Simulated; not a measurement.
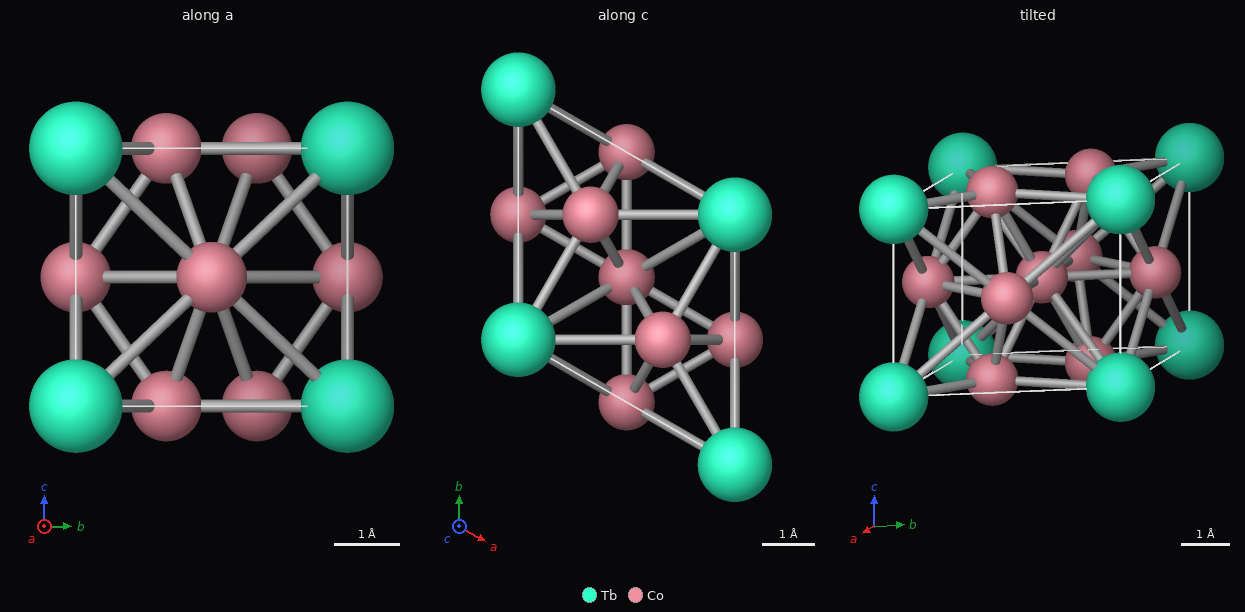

Shown here is a ball-and-stick view of the crystal, taken along the a axis, along the c axis and slightly off an axis. Atoms at the boundary of the conventional unit cell (the box) are drawn once for each face, edge or corner they touch. Cell: a = 4.861 Å, b = 4.861 Å, c = 3.994 Å, α = 90.00°, β = 90.00°, γ = 120.00°.

Give a description of the structure.

The formula is TbCo5. The structure has P6/mmm (No. 191) symmetry and a primitive hexagonal lattice. Type of structure: CaCu₅ type. Content of the cell: 1 Tb, 5 Co (Z = 1). About every Tb there are 18 Co at about 2.8 to 3.1 Å. The bonds build a three-dimensional framework.

Provenance: a structure type known for this compound. Earlier steps of the study, as a rule a relaxation of our own, may have changed the cell and positions, so they can lie some per cent off the listed ones. It went into a calculation with the program.

At this level of theory the run's own cell isn't at rest (stretched, at -8 GPa), so its distances can differ from those at equilibrium, the more so the softer the solid.

Cost: the PBE single point behind this (6 atoms in its input) took 5.7 s on 4 threads of Arm Neoverse V2, with a peak memory of 0.56 GiB. Launch command: `dft run input.yaml --threads 4 --pin off --max-ram 7168MiB --backend cpu --events-out ev --progress --plain --runs-dir out`. The host was shared with other jobs. The program was a development build.
